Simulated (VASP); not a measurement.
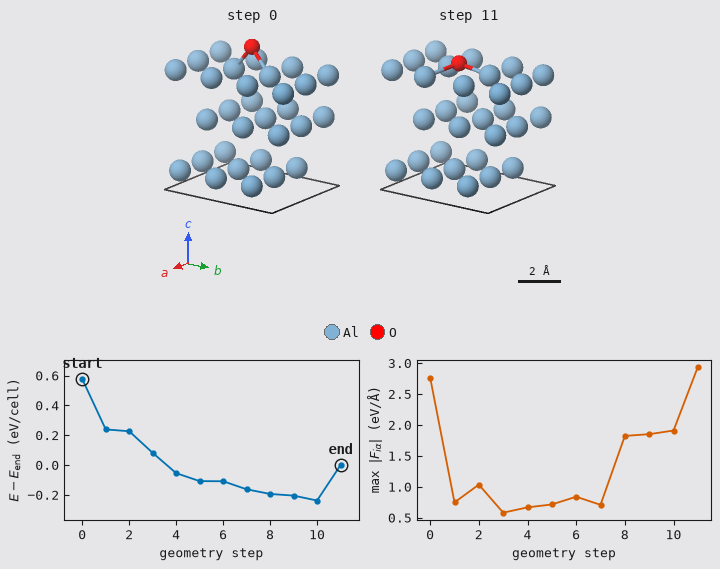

First and last geometry of a relaxation of a slab of composition Al$_{27}$O, with the history of the run. The picture is a ball-and-stick view of the cell of the calculation, outlined in the plane, without the vacuum (origin shifted), seen slightly off an axis.

The run lets the atoms move in a fixed cell. 9 atoms are held fixed.

All numbers below come from Kohn-Sham DFT of a periodic cell, PBEsol, VASP PAW PBE potentials, recommended (VASP).

Input file:
```
  ALGO = Fast
  EDIFF = 1E-6
  EDIFFG = -0.08
  ENCUT = 520
  GGA = PS
  IBRION = 2
  ISIF = 2
  ISMEAR = -1
  LASPH = T
  LCHARG = F
  LREAL = Auto
  LWAVE = F
  NELM = 100
  NSW = 45
  PREC = Accurate
  SIGMA = 0.15
```

Command:
```bash
cat potpaw_PBE.64/Al/POTCAR potpaw_PBE.64/O/POTCAR > POTCAR
mpirun -np 1 vasp_std > vasp.out
```

**Read the history and describe the run.**

The run was cut off at its time limit before the relaxation converged, so the last structure is only a point on the way. The O atom moves most: 0.92 Å at 34° to the normal (−c side). Largest moves by element: O 0.92 Å, Al 0.25 Å. The cell stays as it was. Among the contacts that change: Al–O 2.790 → 2.178 Å, Al–O 1.927 → 1.725 Å, Al–O 1.914 → 1.848 Å. New near contacts form, among them: Al–O (2.79 → 2.18 Å). Bond angles that change, for instance: Al–O–Al 96.4° → 132.2°. Over 11 geometry steps the energy falls by 0.577 eV per cell of the calculation. The largest force component goes from 2.8 to 2.9 eV/Å.

| step | E − E(0), meV/atom | largest force component, eV/Å |
| --- | --- | --- |
| 0 | 0.00 | 2.7655 |
| 1 | -12.06 | 0.7493 |
| 2 | -12.51 | 1.0370 |
| 3 | -17.68 | 0.5830 |
| 4 | -22.54 | 0.6691 |
| 5 | -24.45 | 0.7159 |
| 6 | -24.47 | 0.8409 |
| 7 | -26.40 | 0.7101 |
| 8 | -27.52 | 1.8242 |
| 9 | -27.91 | 1.8528 |
| 10 | -29.09 | 1.9114 |
| 11 | -20.62 | 2.9409 |

Timing: the PBEsol relaxation behind this (28 atoms in its input) was stopped at its time limit after 62 min of wall time on one MPI rank of Intel Xeon Platinum 8488C (Sapphire Rapids). The host was shared with other jobs, which can slow a run.
